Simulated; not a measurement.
# Ga: geometry relaxation

The run: geometry relaxation of Ga (P6/mmm, 3 atoms in the cell). Method and program: DFT, PBE, all-electron LAPW, scalar-relativistic, no spin polarisation.

It belongs to a series of runs on one base structure; here: omega relaxed under pressure, LAPW. Figures and captions count atoms from 1; the log counts them from 0 in places.

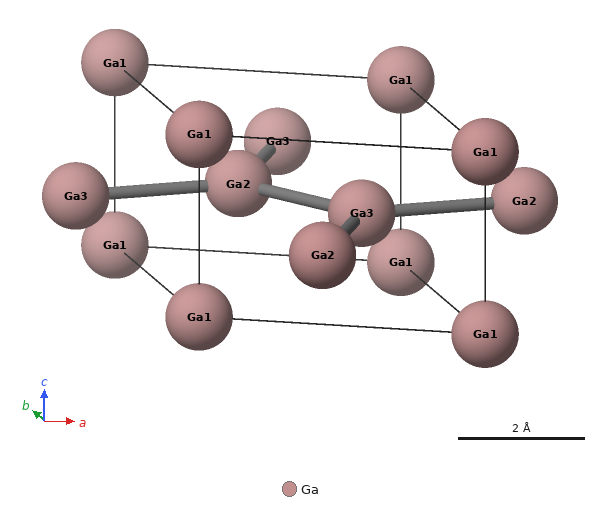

The input geometry (ball-and-stick view of the cell of the calculation, seen slightly off an axis; bonded neighbours outside the cell are drawn too; atoms are numbered from 1 in the order of the input).

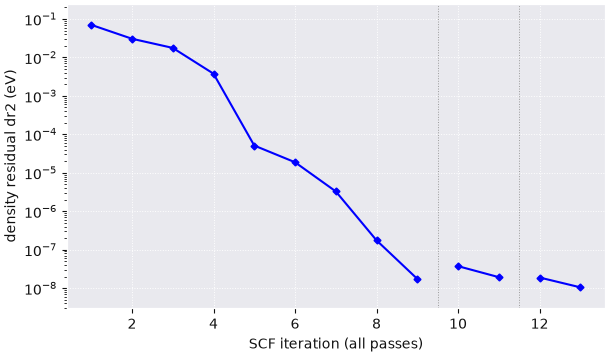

Convergence of the self-consistent field: density residual dr2 against the SCF iteration. The dotted lines part the SCF passes of the relaxation: geometry steps, rejected trials and re-solves on a re-selected basis. The passes take 9, 2 and 2 iterations.

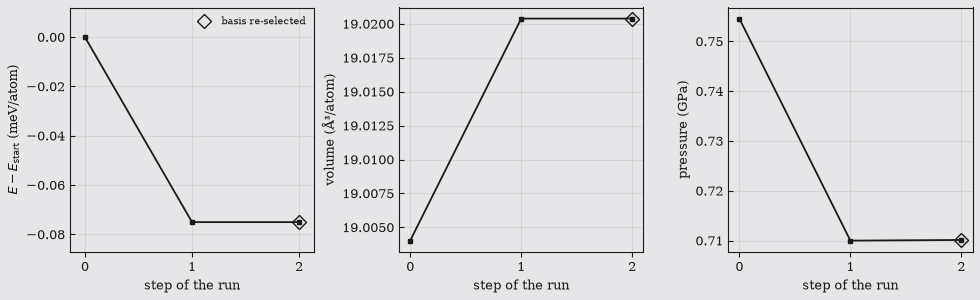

Progress of the relaxation, step by step (the first geometry is step 0 here and step 1 in the log). No atom moves by more than 0.005 Å relative to the cell. The volume changes by +0.1 %, with a = b 4.681 → 4.682 Å (0.0 %), c 3.005 → 3.006 Å (0.0 %). The space group stays P6/mmm (No. 191). After 1 geometry step the energy has fallen by 0.1 meV per atom. All forces vanish by symmetry, so only the cell relaxes. Pressure: 0.75 GPa at the start and 0.71 GPa at the end. A last SCF at the same geometry on a re-selected plane-wave basis shifts the energy by next to nothing (0.0 meV per atom). (Atoms are counted from 1 in the order of the input.)

The input and output of the run follow.

## The input
```yaml
crystal:
  lattice:
    - [4.6805226876, 0.0, 0.0]
    - [-2.3402613438, 4.0534515504, 0.0]
    - [0.0, 0.0, 3.0050201095]
  atoms:
    - { symbol: Ga, position: [0.0, 0.0, 0.0] }
    - { symbol: Ga, position: [0.3333333333, 0.6666666667, 0.5] }
    - { symbol: Ga, position: [0.6666666667, 0.3333333333, 0.5] }
kpoints:
  mp_grid: { grid: [8, 8, 11] }
scf:
  occupations: { method: fermi_dirac, width: 0.08 }
hamiltonian:
  xc: pbe
  pseudopotentials: { kind: all_electron, lapw: { basis_error: 0.0005 } }
output:
  forces: true
  stress: true
  eigenvalues: true
relax:
  f_tol: 0.005
  max_steps: 12
  cell: { p_target: 0.71, stress_tol: 0.03 }
```

Launched with:
```bash
dft run input.yaml --threads 1 --pin off --max-ram 3584MiB --backend cpu --events-out ev --progress --plain --runs-dir out
```

## What the program printed
```
The last accepted step is kept in [file] (removed where the run ends without a failure and the disk answers)
LAPW: plane waves up to 8.788 Å⁻¹, error target 5.0e-4 eV per atom; small_component_spin mean_spin; Ga in spheres of 1.311 Å, 21 of its electrons in bands, Dirac shells [] (how accurate: hamiltonian.pseudopotentials.lapw.basis_error, Limitations)
Engine: dft, aarch64-unknown-linux-gnu
Pseudopotentials: kind: all_electron
Pseudopotential: Ga, LAPW, valence charge 21, lapw/all_electron/scalar/gaussian/Ga, Koelling and Harmon's equation, gaussian nucleus
Functional definition: PBE
  parameter kappa = 0.804
  parameter beta = 0.06672455060314922
  exchange = pbe_x(kappa = kappa, mu = beta*pi^2/3)
  correlation = pbe_c(beta = beta)
Crystal: 3 atoms, lattice volume = 57.012 Å³
Basis set: ecut = 294.259688208451 eV, 645 PW (Γ), exchange–correlation at level 2
Bands: 38, of which v1, the nominal top of the filled ones, is band 32 counted from 1 (31 counted from 0)
Symmetry: 24 space group operations
Space group: P6/mmm (ITA 191), of the structure as read, at distance tolerance 3.8e-5 Å
k-points: 60 of 704
Non-local potential: Ga, projectors of the file, none
Initial density: superposition of atomic densities (chi_scale 0.1, normalization cell)
Initial wavefunctions: plane waves of lowest kinetic energy (no species holds an atomic orbital)
Functional: x = pbe(κ = 0.804, μ = 0.2195149727645171), c = pbe(β = 0.06672455060314922)
iter 1 solved again at ethr=1.11e-4 eV; its pass at ethr=1.00e-1 eV (dr2=7.02e-2 eV) is discarded
SCF iter   1: F=—  HF=-158699.504561 eV  |F-HF|=—  |Δ(HF+E_count)|=         —  Δρ=1.19e-2  dr2=7.04e-2  ethr=1.11e-4  ⟨swp⟩=3.0  Hψ=14594  notcnv=0
preconditioner: auto → Kerker (q_TF=auto, 2.774 Å⁻¹)  [metal: Δε(μ)=0.023 eV  Ē_g=16.684 eV  σ=0.080 eV  W_gap=0.07  n_scr=26 (ndim 8)  ℏωp=30.7 eV  f_vac=0.000  D(μ)=1.44/eV (n_scr^D=8)]
SCF iter   2: F=—  HF=-158699.425019 eV  |F-HF|=—  |Δ(HF+E_count)|=   7.95e-2  Δρ=7.02e-3  dr2=3.06e-2  ethr=1.11e-4  ⟨swp⟩=2.0  Hψ=6555  notcnv=0
SCF iter   3: F=—  HF=-158699.410416 eV  |F-HF|=—  |Δ(HF+E_count)|=   1.46e-2  Δρ=5.19e-3  dr2=1.77e-2  ethr=4.86e-5  ⟨swp⟩=2.0  Hψ=6491  notcnv=0
SCF iter   4: F=—  HF=-158699.404753 eV  |F-HF|=—  |Δ(HF+E_count)|=   5.66e-3  Δρ=2.14e-3  dr2=3.78e-3  ethr=2.80e-5  ⟨swp⟩=2.0  Hψ=6490  notcnv=0
iter 5 solved again at ethr=8.11e-8 eV; its pass at ethr=5.99e-6 eV (dr2=5.11e-5 eV) is discarded
SCF iter   5: F=—  HF=-158699.405203 eV  |F-HF|=—  |Δ(HF+E_count)|=   4.51e-4  Δρ=3.15e-4  dr2=5.11e-5  ethr=8.11e-8  ⟨swp⟩=2.0  Hψ=11181  notcnv=0
SCF iter   6: F=—  HF=-158699.405275 eV  |F-HF|=—  |Δ(HF+E_count)|=   7.18e-5  Δρ=1.43e-4  dr2=1.88e-5  ethr=8.11e-8  ⟨swp⟩=2.0  Hψ=6490  notcnv=0
SCF iter   7: F=—  HF=-158699.405204 eV  |F-HF|=—  |Δ(HF+E_count)|=   7.15e-5  Δρ=7.65e-5  dr2=3.28e-6  ethr=2.99e-8  ⟨swp⟩=2.1  Hψ=6495  notcnv=0
SCF iter   8: F=—  HF=-158699.405204 eV  |F-HF|=—  |Δ(HF+E_count)|=   6.23e-7  Δρ=1.26e-5  dr2=1.75e-7  ethr=5.20e-9  ⟨swp⟩=2.6  Hψ=6553  notcnv=0
SCF iter   9: F=-158699.405204 eV  HF=-158699.405204 eV  |F-HF|=9.90e-9  |Δ(HF+E_count)|=   4.61e-8  Δρ=4.00e-6  dr2=1.74e-8  ethr=2.79e-10  ⟨swp⟩=2.1  Hψ=6496  notcnv=0
the search or the solves at the SCF's close seem to have found levels that the self-consistency loop had missed (the run counts 1). By its estimate they hold under 1e-12 electrons; where the run keeps them, the occupations were computed again with them
SCF 1 converged in 9 iterations: F = -158699.405204 eV  dr2 = 1.74e-8
relax step   1: F+E_penalty+E_count = -158699.40520426 eV  Δ(F+E_penalty+E_count) = +0.000e0 eV  max|allowed force component| = 2.650e-18 eV/Å  Δτ_max = 0.0000 Å  P = +0.755 GPa  Ω = 57.012 Å³  (9 SCF iters, accepted)
Crystal: 3 atoms, lattice volume = 57.061 Å³
Basis set: ecut = 294.09079520132383 eV, 645 PW (Γ), exchange–correlation at level 2
Initial density: handed on by an earlier stage of this run
Initial wavefunctions: those handed on with the density
iter 1 solved again at ethr=1.39e-10 eV; its pass at ethr=1.00e-1 eV (dr2=8.74e-8 eV) is discarded
SCF iter   1: F=—  HF=-158699.405429 eV  |F-HF|=—  |Δ(HF+E_count)|=         —  Δρ=7.06e-6  dr2=3.73e-8  ethr=1.39e-10  ⟨swp⟩=5.2  Hψ=12716  notcnv=0
preconditioner: auto → Kerker (q_TF=auto, 2.774 Å⁻¹)  [metal: Δε(μ)=0.039 eV  Ē_g=17.140 eV  σ=0.080 eV  W_gap=0.12  n_scr=26 (ndim 8)  ℏωp=30.7 eV  f_vac=0.000  D(μ)=1.46/eV (n_scr^D=8)]
SCF iter   2: F=-158699.405429 eV  HF=-158699.405429 eV  |F-HF|=1.87e-8  |Δ(HF+E_count)|=   3.35e-8  Δρ=4.76e-6  dr2=1.93e-8  ethr=5.93e-11  ⟨swp⟩=2.0  Hψ=6490  notcnv=0
SCF 2 converged in 2 iterations: F = -158699.405429 eV  dr2 = 1.93e-8
relax step   2: F+E_penalty+E_count = -158699.40542904 eV  Δ(F+E_penalty+E_count) = -2.248e-4 eV  max|allowed force component| = 2.168e-18 eV/Å  Δτ_max = 0.0000 Å  P = +0.710 GPa  Ω = 57.061 Å³  (2 SCF iters, accepted)
iter 1 solved again at ethr=3.01e-11 eV; its pass at ethr=1.00e-1 eV (dr2=1.89e-8 eV) is discarded
SCF iter   1: F=—  HF=-158699.405429 eV  |F-HF|=—  |Δ(HF+E_count)|=         —  Δρ=4.74e-6  dr2=1.89e-8  ethr=3.01e-11  ⟨swp⟩=2.0  Hψ=10168  notcnv=0
SCF iter   2: F=-158699.405429 eV  HF=-158699.405429 eV  |F-HF|=6.02e-9  |Δ(HF+E_count)|=   7.54e-9  Δρ=3.50e-6  dr2=1.05e-8  ethr=3.01e-11  ⟨swp⟩=2.0  Hψ=6490  notcnv=0
SCF 3 converged in 2 iterations: F = -158699.405429 eV  dr2 = 1.05e-8
relax step   3: F+E_penalty+E_count = -158699.40542905 eV  Δ(F+E_penalty+E_count) = -4.016e-9 eV  max|allowed force component| = 2.265e-18 eV/Å  Δτ_max = 0.0000 Å  P = +0.710 GPa  Ω = 57.061 Å³  stress off target by 9.39e-3 GPa  SCF on the basis re-selected at this cell (its energy is not comparable with the rows above)  (2 SCF iters)
basis re-selected at this cell: Δ(F+E_penalty+E_count) = -4.016e-9 eV, ΔP = +0.000 GPa vs the last step (what re-selecting the basis moved, after the strain that the cell walked since its last selection, with what the two solves' SCF thresholds leave and, on support functions, any second-order correction that the steps lacked; it is no measure of the basis error at this ecutwfc). This SCF's stress stands 9.39e-3 GPa from its target on what of the cell is left free (relax.cell.stress_tol is 3.00e-2 GPa) and its largest allowed force component is 2.26e-18 eV/Å (relax.f_tol is 5.00e-3 eV/Å): within both
SCF converged after 2 iterations
Free energy (F): -158699.405429 eV
Harris-Foulkes:  -158699.405429 eV  (|F-HF|=6.02e-9)
Internal energy: -158699.374440 eV  (E = F + TS)
E sigma→0 (E₀):  -158699.389935 eV
Entropy (-TS):   -0.030989 eV (-10.330 meV/atom)
Fermi energy:    11.723017 eV
--- Per-component energies (eV) ---
  E_band       = -2313.266245
  E_kinetic    = 161820.808974
  E_xc         = -6177.740761
  E_electrostatic = -314342.442653  (all electrons and nuclei)
  E_smearing   = -0.030989  (= −TS)
  E_closure    = 0.000000  (closes the sum)
  E_atoms      = -158690.833677  (free atoms, spherical and without spin; not in F)
  Σ components = -158699.405429   (vs F -158699.405429, Δ=0.00e0)
  Basis errors (estimates in eV, not in F): energy 1.7e-4 per atom: plane waves 1.7e-4 (9.0e-5 summed), levels above the bands 8.9e-26, relativity 1.4e-8, radial functions 3.5e-6, core shells 9.4e-12; eigenvalues (radial functions only) 9.2e-8; not estimated: angular momenta, meshes, grids; target (lapw.basis_error) 5.0e-4; muffin-tin radii Ga 1.311 Å
--- Forces (eV/Å), atoms counted from 1 ---
  atom   1  Ga     0.00000000     0.00000000     0.00000000
  atom   2  Ga     0.00000000    -0.00000000     0.00000000
  atom   3  Ga    -0.00000000     0.00000000     0.00000000
  max |Σ_I F_I| component: 1.45e-19 eV/Å
--- Stress (GPa, compression-positive) ---
        0.714890      -0.000000       0.000000
       -0.000000       0.714890       0.000000
        0.000000       0.000000       0.700609
  P = ⅓ Tr σ = 0.7101 GPa (7.101 kbar)
--- Band table (eV; the first three rows and the last of 60) ---
  k-point 0: bands = ["-132.0814", "-132.0807", "-132.0699", "-82.8205", "-82.8197", "-82.8105", "-82.8105", "-82.8053", "-82.8053", "-82.8028", "-82.8028", "-82.8005", "-3.4115", "-3.2414", "-3.2414", "-3.2373", "-3.2030", "-3.1746", "-3.1746", "-3.1702", "-3.1702", "-3.1608", "-3.1608", "-3.1479", "-3.1479", "-3.0186", "-3.0186", "0.6524", "9.0510", "9.3457", "10.4921", "10.4921", "10.6857", "10.6857", "16.4895", "19.9643", "23.4361", "23.4887"]
  k-point 1: bands = ["-132.0814", "-132.0807", "-132.0699", "-82.8206", "-82.8198", "-82.8105", "-82.8105", "-82.8052", "-82.8052", "-82.8028", "-82.8028", "-82.8006", "-3.3959", "-3.2408", "-3.2408", "-3.2232", "-3.2162", "-3.2162", "-3.1898", "-3.1898", "-3.1852", "-3.1352", "-3.1352", "-3.1283", "-3.1283", "-3.0209", "-3.0209", "0.7916", "9.1434", "9.4711", "10.6200", "10.6200", "10.8328", "10.8328", "14.9033", "21.8234", "22.2579", "22.3368"]
  k-point 2: bands = ["-132.0814", "-132.0807", "-132.0699", "-82.8210", "-82.8201", "-82.8105", "-82.8105", "-82.8052", "-82.8052", "-82.8028", "-82.8028", "-82.8010", "-3.3544", "-3.2650", "-3.2650", "-3.2368", "-3.2368", "-3.2286", "-3.2286", "-3.1858", "-3.1372", "-3.1170", "-3.1170", "-3.1062", "-3.1062", "-3.0242", "-3.0242", "1.2104", "9.3574", "9.8507", "10.9936", "10.9936", "11.2710", "11.2710", "12.6372", "20.0992", "20.1834", "21.6576"]
  k-point 59: bands = ["-132.0810", "-132.0809", "-132.0699", "-82.8217", "-82.8216", "-82.8109", "-82.8081", "-82.8072", "-82.8045", "-82.8029", "-82.8029", "-82.8021", "-3.3693", "-3.3392", "-3.2732", "-3.2672", "-3.2438", "-3.2326", "-3.2187", "-3.2083", "-3.1431", "-3.1362", "-3.0895", "-3.0388", "-2.9961", "-2.9951", "-2.9726", "6.6171", "6.8553", "7.7597", "8.8107", "9.1286", "10.1264", "14.9155", "16.4046", "17.4197", "17.5270", "18.7469"]
--- Relaxed structure (2 steps of the walk, 2 accepted, 1 SCFs on fresh bases) ---
  F+E_penalty+E_count = -158699.40542905 eV   max|allowed force component| = 2.265e-18 eV/Å   (the final SCF, on the basis selected at the relaxed cell)
  cell:  # Å, volume = 57.0612 Å³
    - [4.6819728424832, 0.0, 0.0]
    - [-2.3409864212416, 4.054707421419288, 0.0]
    - [0.0, 0.0, 3.005746289958008]
  atoms:
    - { symbol: Ga, position: [1.8029005632015966e-36, 1.3198148132581096e-36, 0.0] }
    - { symbol: Ga, position: [0.3333333333333333, 0.6666666666666666, 0.49999999999999994] }
    - { symbol: Ga, position: [0.6666666666666666, 0.3333333333333333, 0.49999999999999994] }
```

## Trajectory as extended XYZ (Å, eV, eV/Å), 3 frames, from step=1 to step=3
```
3
Lattice="4.6805 0.0000 0.0000 -2.3403 4.0535 0.0000 0.0000 0.0000 3.0050" Properties=species:S:1:pos:R:3:forces:R:3 step=1 energy=-158699.40520 pressure_GPa=0.75
Ga    0.0000    0.0000    0.0000    0.0000   0.0000   0.0000
Ga    0.0000    2.7023    1.5025    0.0000   0.0000   0.0000
Ga    2.3403    1.3512    1.5025    0.0000   0.0000   0.0000
3
Lattice="4.6820 0.0000 0.0000 -2.3410 4.0547 0.0000 0.0000 0.0000 3.0057" Properties=species:S:1:pos:R:3:forces:R:3 step=2 energy=-158699.40543 pressure_GPa=0.71
Ga    0.0000    0.0000    0.0000    0.0000   0.0000   0.0000
Ga    0.0000    2.7031    1.5029    0.0000   0.0000   0.0000
Ga    2.3410    1.3516    1.5029    0.0000   0.0000   0.0000
3
Lattice="4.6820 0.0000 0.0000 -2.3410 4.0547 0.0000 0.0000 0.0000 3.0057" Properties=species:S:1:pos:R:3:forces:R:3 step=3 energy=-158699.40543 pressure_GPa=0.71
Ga    0.0000    0.0000    0.0000    0.0000   0.0000   0.0000
Ga    0.0000    2.7031    1.5029    0.0000   0.0000   0.0000
Ga    2.3410    1.3516    1.5029    0.0000   0.0000   0.0000
```

## Summary

- outcome: converged
- space group (tolerance 0.01 Å): P6/mmm (191)
- electrons in bands: 63
- free energy: −158699.4054 eV
- Fermi energy: 11.723 eV
- pressure: 0.71 GPa
- final volume: 57.06 Å³
- largest force (length of the vector) at the end: under 0.001 eV/Å
- final cell: a = 4.682 Å, b = 4.682 Å, c = 3.006 Å, α = 90.00°, β = 90.00°, γ = 120.00°
- hardware: 1 thread of Arm Neoverse V1, 24 GiB of memory available, shared host
- wall time: 70 s
- peak memory: 0.48 GiB
